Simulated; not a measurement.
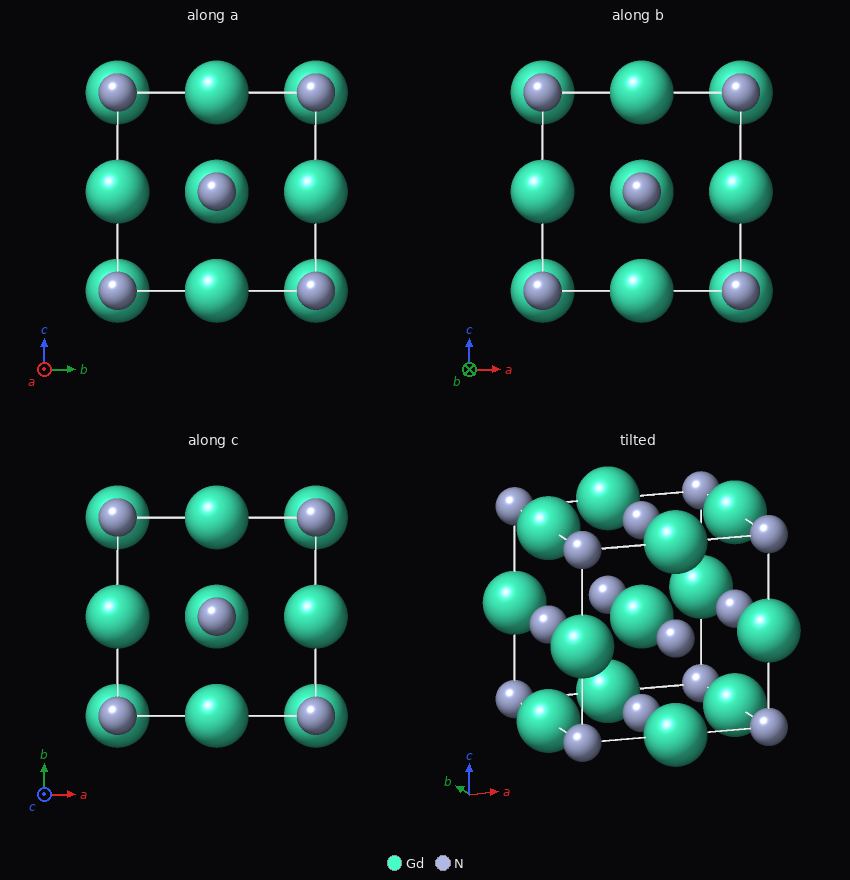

Shown here is a spheres-only view of the crystal, taken along the a axis, along the b axis, along the c axis and slightly off an axis. The lines enclose the conventional unit cell; boundary atoms appear with their images.

Lattice parameters: a = 4.944 Å, b = 4.944 Å, c = 4.944 Å, α = 90.00°, β = 90.00°, γ = 90.00°.

### Put the structure into a table of Wyckoff sites.

Space group Fm-3m (No. 225).
| atom | site | x | y | z |
| --- | --- | --- | --- | --- |
| Gd | 4b | 0.5000 | 0.0000 | 0.0000 |
| N | 4a | 0.0000 | 0.0000 | 0.0000 |

Provenance: a structure type filled with these elements by a generator (whether the compound takes this form wasn't checked). Earlier steps of the study, as a rule a relaxation of our own, may have changed the cell and positions, so they can lie some per cent off the listed ones. The program was used for an electronic-structure calculation on it.

The PBEsol+U single point behind this (16 atoms in its input) needed 8.9 s (wall time) on 8 threads of Intel Xeon 6975P-C (Granite Rapids), with a peak memory of 1.9 GiB. The host was shared, and the program was a development build.
